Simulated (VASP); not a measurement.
```
K Br
1.0
     3.30225    0.00000   -3.30225
    -3.30225    3.30225    0.00000
     6.77357    6.77357    6.77357
K Br
3 3
Direct
  0.00000 0.00000 0.00000
  0.66667 0.33333 0.33333
  0.33333 0.66667 0.66667
  0.33333 0.66667 0.16667
  0.00000 0.00000 0.50000
  0.66667 0.33333 0.83333
```

Space group R-3m; a generated structure, not necessarily the stable one; changed on purpose from its base cell (shear 111 strain +2.6%).

Method: VASP, Kohn-Sham DFT of a periodic cell, PBE, VASP PAW PBE potentials, recommended.

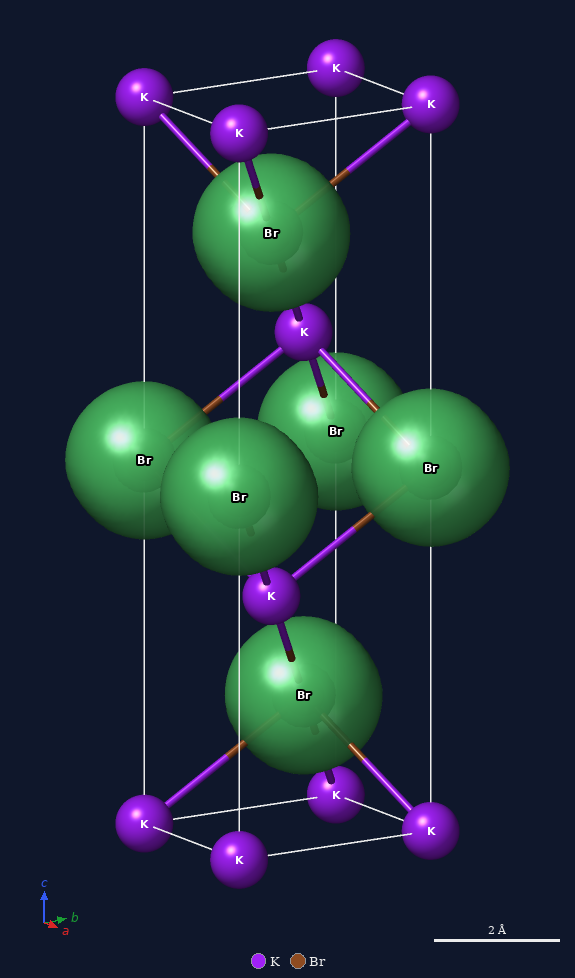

KBr. Isosurface of the ELF at 0.8 (green), seen slightly off an axis. Only the valence region is drawn (cores and ρ < 0.01 e/Å³ removed). Sticks mark near contacts.

In a PAW calculation such maps are meaningful between the atoms, not at the nuclei.

Q: Identify the bonds, lone pairs and shells in this picture.

A: The surface consists of three regions wrapped around Br (the valence shell of each), counted in one cell of 6 atoms. Regions shared between cells count once.

Values along some short contacts:
K–Br (3.33 Å): the ELF is about 0.10 at the midpoint; an ionic contact with no shared pair.

Run time: the PBE single point behind this (2 atoms in its input) needed 38 s on one MPI rank of Intel Xeon Platinum 8488C (Sapphire Rapids). Launch command: `mpirun -np 1 vasp_std > vasp.out`. The host was shared with other jobs.
